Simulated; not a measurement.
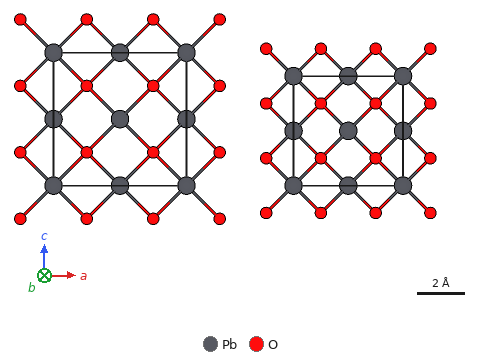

Two geometries of crystalline PbO (built on the zincblende type), drawn at one scale. One is the start of a relaxation, the other its converged end. Style: ball-and-stick. Shown: the conventional cell (4 times the calculation's cell), along the b axis. Lengths and directions refer to the drawn axes.

All numbers below come from DFT, PBE, plane waves, PAW. Set-up: plane-wave cutoff 420 eV; k-point mesh 8 × 8 × 8; occupations fermi dirac; smearing width 0.02 eV; no spin polarisation; cell and atoms relaxed; force threshold 0.005 eV/Å.

Question: Which geometry has the lower energy?

Answer: The left one is the relaxed one. After 9 accepted moves (12 points after the start) the energy has fallen by 2241 meV per atom. All forces vanish by symmetry, so only the cell relaxes. The pressure goes from 117.63 to 0.01 GPa. The SCF was repeated 3 times at an unchanged geometry on a basis and grid sized afresh for the cell, which shifted the energy by 182 meV per atom at most. The atoms keep their places relative to the cell (all moves are under 0.005 Å). The volume changes by +78.9 %, with a = b = c 4.665 → 5.663 Å (+21.4 %). Some distances before and after: O–Pb 2.020 → 2.452 Å. The space group stays F-43m (No. 216).

Timing: the PBE relaxation behind this (2 atoms in its input) needed 8.1 s of wall time on 2 threads of Arm Neoverse V2, with a peak memory of 0.31 GiB. The command was `dft run input.yaml --threads 2 --pin off --max-ram 2211MiB --backend cpu --events-out ev --progress --plain --runs-dir out`. The host was shared, so the time is rough. The program was a development build.
